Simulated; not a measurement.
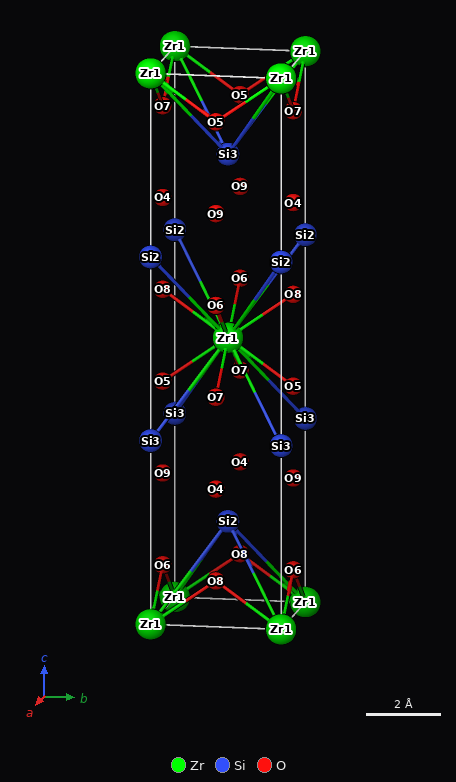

**Figure 1.** The structure as given in the input (ball-and-stick view of the cell 2 times as large as that of the calculation, set on its symmetry axes, seen slightly off an axis; atoms are numbered from 1 in the order of the input). An atom can appear more than once, as a periodic image.

**Single-point calculation of ZrSi$_{2}$O$_{6}$**

- system: ZrSi$_{2}$O$_{6}$ (9 atoms in the cell)
- method: DFT PBE, scalar-relativistic, plane waves, PAW, no spin polarisation

The structure was made by a generator, so it may or may not be a known phase. Figures and captions count atoms from 1; the log counts them from 0 in places.

### Log
```
basis.fft_grid_basis auto: the FFT boxes are laid along the combinations [[1, 0, 1], [0, 1, 1], [0, 0, 1]] of the cell's own vectors, 3.633, 3.633 and 8.123 Å long. The dense box has 25×25×60 points. Along the cell's own vectors, as sized, it would have 60×60×60, 5.76 times as many. Of the 16 symmetry operations that the crystal satisfies within crystal.symmetry.tolerance (time reversal apart; of a slab, those that keep its plane) the dense box along the cell's own vectors carries 16, and the one as laid loses 12 of those. basis.fft_grid_basis: typed keeps the cell's own vectors: state it where this run's energies or levels are differenced outside the engine with another run's, or held beside a run that keeps those vectors.
Engine: dft, x86_64-unknown-linux-gnu
Pseudopotentials: kind: paw
Pseudopotential: Zr, paw, valence charge 12, recommended cutoff 420 eV (normal), Zr.paw
Pseudopotential: Si, paw, valence charge 4, recommended cutoff 420 eV (normal), Si.paw
Pseudopotential: O, paw, valence charge 6, recommended cutoff 420 eV (normal), O.paw
Functional definition: PBE
  parameter kappa = 0.804
  parameter beta = 0.06672455060314922
  exchange = pbe_x(kappa = kappa, mu = beta*pi^2/3)
  correlation = pbe_c(beta = beta)
Crystal: 9 atoms, lattice volume = 101.684 Å³
Basis set: ecut = 420 eV, 1933 PW (Γ), FFT grids on a1+a3, a2+a3, a3, exchange–correlation on 50×50×120 points (8 copies of the dense FFT grid, shifted against one another)
Bands: 37, of which v1, the nominal top of the filled ones, is band 28 counted from 1 (27 counted from 0)
Symmetry: 16 space group operations
Space group: I4/mmm (ITA 139), of the structure as read, at distance tolerance 4.7e-5 Å
k-points: 30 of 216
Non-local potential: Zr, projectors of the file, l = 0: 3, l = 1: 2, l = 2: 2, l = 3: 2
Non-local potential: Si, projectors of the file, l = 0: 2, l = 1: 2, l = 2: 2
Non-local potential: O, projectors of the file, l = 0: 2, l = 1: 2, l = 2: 1
PAW form: soft (Blöchl's): semilocal exchange-correlation on the pseudo side does not see the compensation charge
PAW one-centre angular grid: Zr, 590 points (default); XC on 64 Gauss nodes
PAW one-centre angular grid: Si, 110 points (default); XC on 64 Gauss nodes
PAW one-centre angular grid: O, 110 points (default); XC on 64 Gauss nodes
Initial density: superposition of atomic densities (neutral atoms: chi_scale 0, normalization atom), corrected by the library's trained network
Initial wavefunctions: pseudopotential atomic-orbital guess
Functional: x = pbe(κ = 0.804, μ = 0.2195149727645171), c = pbe(β = 0.06672455060314922)
SCF iter   1: F=—  HF=-8860.528573 eV  |F-HF|=—  |Δ(HF+E_count)|=         —  Δρ=6.80e-3  dr2=8.28e-2  ethr=1.77e-3  ⟨swp⟩=5.4  Hψ=4656  notcnv=0  defer=25
preconditioner: auto → LDOS  [insulator: Δε(μ)=0.235 eV  Ē_g=13.646 eV  σ=0.100 eV  W_gap=0.56  n_scr=26 (ndim 8)  ℏωp=27.1 eV  f_vac=0.024  D(μ)=0.44/eV (n_scr^D=2)  ε∞_Penn≈4.9  β→1.0]
SCF iter   2: F=—  HF=-8860.583658 eV  |F-HF|=—  |Δ(HF+E_count)|=   5.51e-2  Δρ=1.32e-2  dr2=3.50e-1  ethr=1.48e-4  ⟨swp⟩=2.1  Hψ=2315  notcnv=0  defer=122
SCF iter   3: F=—  HF=-8860.515088 eV  |F-HF|=—  |Δ(HF+E_count)|=   6.86e-2  Δρ=2.23e-3  dr2=5.64e-3  ethr=1.48e-4  ⟨swp⟩=2.0  Hψ=1919  notcnv=0  defer=122
SCF iter   4: F=—  HF=-8860.513906 eV  |F-HF|=—  |Δ(HF+E_count)|=   1.18e-3  Δρ=1.12e-3  dr2=1.16e-3  ethr=1.01e-5  ⟨swp⟩=2.2  Hψ=1889  notcnv=0  defer=61
automatic band count: iteration 4 solves 36 bands in place of 37: the levels show a gap, and the empty bands left out lie too high to hold charge; the band table lists the bands solved (type scf.n_extra_bands for more)
SCF iter   5: F=—  HF=-8860.513666 eV  |F-HF|=—  |Δ(HF+E_count)|=   2.40e-4  Δρ=1.23e-4  dr2=1.39e-5  ethr=2.06e-6  ⟨swp⟩=2.1  Hψ=1458  notcnv=0  defer=61
SCF iter   6: F=—  HF=-8860.513588 eV  |F-HF|=—  |Δ(HF+E_count)|=   7.81e-5  Δρ=3.22e-5  dr2=1.49e-6  ethr=2.48e-8  ⟨swp⟩=2.0  Hψ=1649  notcnv=0  defer=61
SCF iter   7: F=—  HF=-8860.513588 eV  |F-HF|=—  |Δ(HF+E_count)|=   2.01e-7  Δρ=1.34e-5  dr2=1.65e-7  ethr=2.67e-9  ⟨swp⟩=2.0  Hψ=1657  notcnv=0  defer=61
SCF iter   8: F=-8860.513588 eV  HF=-8860.513588 eV  |F-HF|=2.39e-9  |Δ(HF+E_count)|=   3.41e-9  Δρ=2.59e-6  dr2=4.78e-9  ethr=1.79e-10  ⟨swp⟩=8.9  Hψ=4270  notcnv=0
SCF 1 converged in 8 iterations: F = -8860.513588 eV  dr2 = 4.78e-9
  greatest PAW one-centre occupation: 0.995 electrons in one spin orbital (limit 2), on the Zr atom at site 0 (counted from 0), in its partial waves of l = 0
```

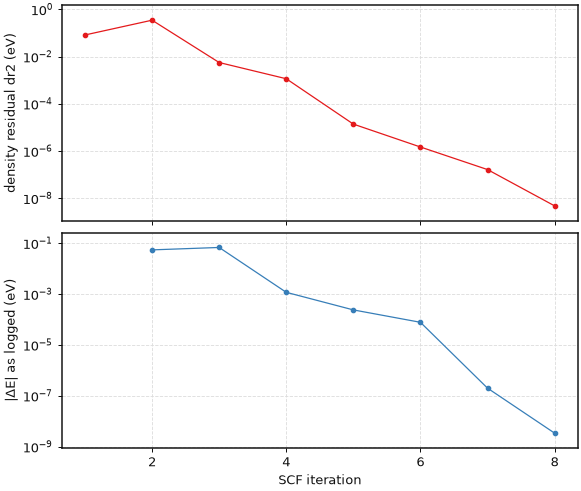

**Figure 2.** Convergence of the self-consistent field: density residual dr2 and size of the energy change against the SCF iteration. The residual comes down, with one marked jump up, by a factor of about 4, at step 2.

```
SCF converged after 8 iterations
Free energy (F): -8860.513588 eV
Harris-Foulkes:  -8860.513588 eV  (|F-HF|=2.39e-9)
Internal energy: -8860.511351 eV  (E = F + TS)
E sigma→0 (E₀):  -8860.512470 eV
Entropy (-TS):   -0.002237 eV (-0.249 meV/atom)
Fermi energy:    8.032307 eV
--- Per-component energies (eV) ---
  E_band       = -127.011236
  E_kinetic    = 1445.158576
  E_local      = -2936.517079  (includes V_loc(G=0)·N_el)
  E_nonlocal   = 402.356954
  E_hartree    = 1047.819526
  E_xc         = -708.856516
  E_vxc        = -842.166122  (∫ρ·V_xc dr)
  E_paw        = -4920.545098  (= ΣΔE_a)
  E_vpaw       = -291.498860  (= ΣTr[D̂ρ^β])
  E_aug_tail   = 0.014408  (compensation charges beyond the density's cutoff)
  E_ewald      = -3189.942122
  E_smearing   = -0.002237  (= −TS)
  E_closure    = -0.000000  (closes the sum)
  Σ components = -8860.513588   (vs F -8860.513588, Δ=0.00e0)
--- Forces (eV/Å), atoms counted from 1 ---
  atom   1  Zr    -0.00000000     0.00000000     0.00000000
  atom   2  Si    -0.00000000    -0.00000000     0.08184129
  atom   3  Si     0.00000000     0.00000000    -0.08184129
  atom   4  O      0.00000000     0.00000000     0.00000000
  atom   5  O      0.00000000    -0.00000000    -1.41402217
  atom   6  O      0.00000000     0.00000000     1.41402217
  atom   7  O     -0.00000000     0.00000000    -1.41402217
  atom   8  O     -0.00000000    -0.00000000     1.41402217
  atom   9  O      0.00000000     0.00000000     0.00000000
  max |Σ_I F_I| component: 6.66e-16 eV/Å
--- Stress (GPa, compression-positive) ---
      -27.163885       0.000000      -0.000000
        0.000000     -27.163885      -0.000000
        0.000000       0.000000     -28.842324
  P = ⅓ Tr σ = -27.7234 GPa (-277.234 kbar)
--- Band table (eV; the first three rows and the last of 30) ---
  k-point 0: bands = ["-40.3680", "-18.5116", "-18.3113", "-18.3113", "-10.8324", "-9.8041", "-9.3706", "-8.5379", "-8.3280", "-7.6819", "0.9248", "2.1259", "2.7537", "2.7537", "3.8224", "3.9411", "3.9411", "3.9878", "3.9878", "6.6775", "6.7889", "6.8371", "6.8371", "6.8968", "6.8968", "6.9486", "7.0715", "7.4753", "7.4753", "9.2736", "11.4881", "11.6852", "12.7495", "12.7883", "13.8681", "13.8681"]
  k-point 1: bands = ["-40.3612", "-18.4628", "-18.4042", "-18.3984", "-10.4945", "-9.4952", "-9.2900", "-8.6322", "-8.5621", "-7.9508", "0.8436", "1.9794", "2.5831", "3.3854", "3.3912", "3.7364", "3.7930", "4.7490", "4.9306", "5.0463", "5.5083", "5.9683", "6.3338", "6.4658", "7.1129", "7.1667", "7.2352", "7.5271", "8.6322", "10.1199", "11.6246", "12.1202", "13.4995", "13.8190", "13.9104", "14.0944"]
  k-point 2: bands = ["-40.3476", "-18.5726", "-18.5672", "-18.3656", "-9.7376", "-9.1631", "-9.0942", "-8.8058", "-8.6167", "-8.4236", "0.2299", "0.4716", "2.7683", "2.8937", "3.0985", "3.2886", "3.9683", "4.1587", "4.7264", "5.6260", "5.9962", "6.0784", "6.6866", "6.8514", "7.1507", "7.2174", "7.6456", "7.6621", "8.9749", "10.4222", "11.8623", "12.5153", "13.5642", "13.8194", "14.4118", "14.4967"]
  k-point 29: bands = ["-40.3680", "-18.5118", "-18.3113", "-18.3113", "-10.6064", "-10.3094", "-9.0659", "-8.6643", "-7.9778", "-7.9125", "0.3107", "3.0974", "3.0974", "3.1101", "3.1101", "3.6623", "4.3055", "4.5690", "4.5690", "4.7793", "5.2743", "6.5030", "6.5030", "7.2686", "7.2686", "7.3476", "7.3476", "7.9744", "8.6832", "8.7186", "11.6744", "11.6857", "12.5877", "12.6397", "13.5937", "13.5937"]
```

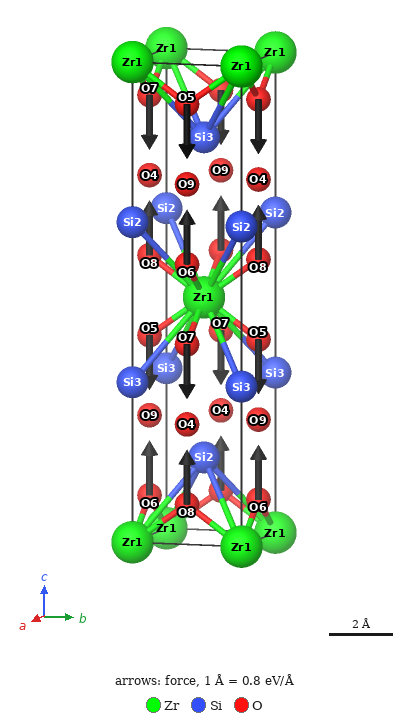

**Figure 3.** Forces on the atoms as black arrows (ball-and-stick view of the cell 2 times as large as that of the calculation, set on its symmetry axes, seen slightly off an axis; atoms are numbered from 1 in the order of the input); the smallest are left out. The largest act on O5, O6, O7, O8 (1.41 eV/Å). The geometry is not a stationary point of this energy.

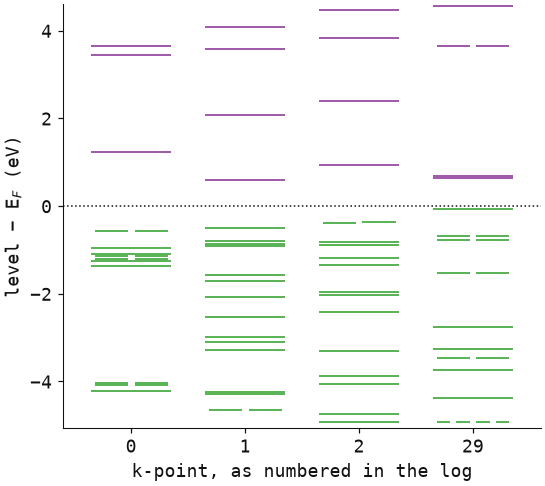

**Figure 4.** Kohn–Sham levels near the Fermi level (dotted) at the few k-points that the log prints; levels within 0.02 eV of each other stand side by side. The system is metallic on the full mesh.

The run was set up as follows.

### The input
```yaml
crystal:
  lattice:
    - [-1.81628844, 1.81628844, 7.70585923]
    - [1.81628844, -1.81628844, 7.70585923]
    - [1.81628844, 1.81628844, -7.70585923]
  atoms:
    - { symbol: Zr, position: [0.0, 0.0, 0.0] }
    - { symbol: Si, position: [0.66666667, 0.66666667, 0.0] }
    - { symbol: Si, position: [0.33333333, 0.33333333, 0.0] }
    - { symbol: O, position: [0.75, 0.25, 0.5] }
    - { symbol: O, position: [0.41666667, 0.91666667, 0.5] }
    - { symbol: O, position: [0.08333333, 0.58333333, 0.5] }
    - { symbol: O, position: [0.91666667, 0.41666667, 0.5] }
    - { symbol: O, position: [0.58333333, 0.08333333, 0.5] }
    - { symbol: O, position: [0.25, 0.75, 0.5] }
basis:
  ecutwfc: 420
kpoints:
  mp_grid: { grid: [6, 6, 6] }
hamiltonian:
  xc: pbe
scf:
  occupations: { method: gaussian, width: 0.1 }
  lower_state_search: "off"
output:
  forces: true
  stress: true
  eigenvalues: true
```

Command:
```bash
dft run input.yaml --threads 1 --pin off --max-ram 2560MiB --backend cpu --events-out ev --progress --plain --runs-dir out
```

### Results in brief

| quantity | value |
| --- | --- |
| outcome | converged |
| space group (tolerance 0.01 Å) | I4/mmm (139) |
| electrons treated | 56 |
| free energy | −8860.5136 eV |
| Fermi energy | 8.032 eV |
| gap on the k-point mesh | none (metallic) |
| pressure | −27.72 GPa |
| largest force (length of the vector) | 1.414 eV/Å |
| hardware | 1 thread of AMD EPYC (Zen 3), 189 GiB of memory available, shared host |
| wall time | 12 s |
| peak memory | 0.42 GiB |

### Notes

The cell is under a tension of 28 GPa at this level, so it is not at its volume of zero pressure.
